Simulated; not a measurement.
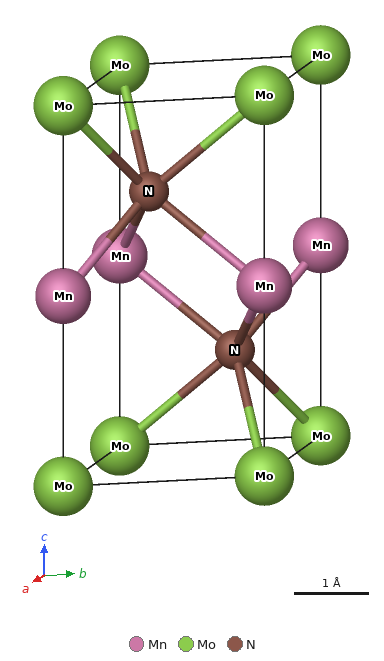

Phonons of solid MnMoN₂ (a generated structure), space group P-3m1 (No. 164), at the zone centre. Style: ball-and-stick. Shown: the cell of the calculation, slightly off an axis. Only the shorter bonds are drawn.

All numbers below come from an electronic-structure code, DFT PBE, scalar-relativistic, plane waves, PAW. Set-up: plane-wave cutoff 420 eV; k-point mesh 18 × 18 × 10; occupations gaussian; smearing width 0.2 eV; collinear spin.

The frequencies depend somewhat on the k-mesh and the smearing.

Give the spectrum at this point.

Answer. The calculation's cell holds 4 atoms, so there are 9 optical modes, in 6 levels. The optical modes span 2E_u + 2A₂u + E_g + A₁g. No level is unstable.

| level | symmetry | frequency (cm⁻¹) | activity |
| --- | --- | --- | --- |
| 1 | E_u | 174 | infrared-active |
| 2 | A₂u | 306 | infrared-active |
| 3 | A₂u | 379 | infrared-active |
| 4 | E_u | 438 | infrared-active |
| 5 | E_g | 487 | Raman-active |
| 6 | A₁g | 557 | Raman-active |

In this calculation the crystal has no gap, so free carriers would screen its infrared response.

The displacement patterns (one member of each degenerate set):

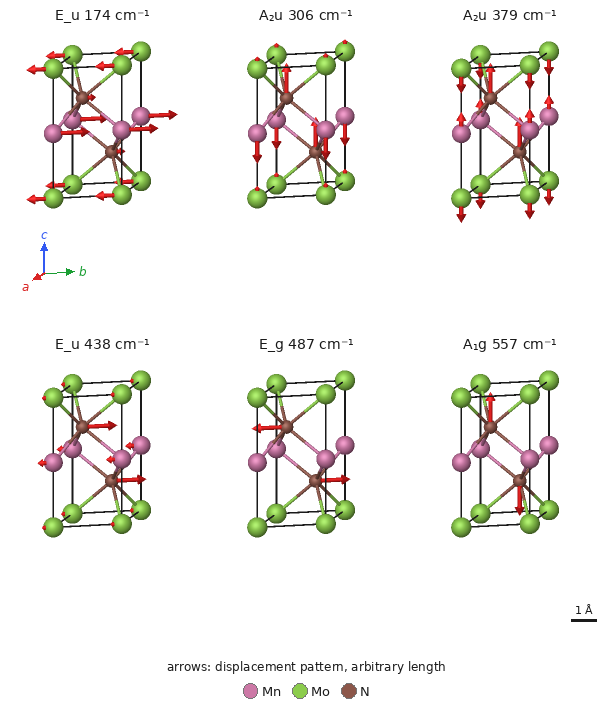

Cost: the PBE phonon run behind this needed 20 min on one thread of AMD EPYC 9R45 (Zen 5), with a peak memory of 1.9 GiB. The command was `dft run input.yaml --threads 1 --pin off --max-ram 2560MiB --backend cpu --events-out ev --progress --plain --runs-dir out`. The host was shared, and the program was a development build.
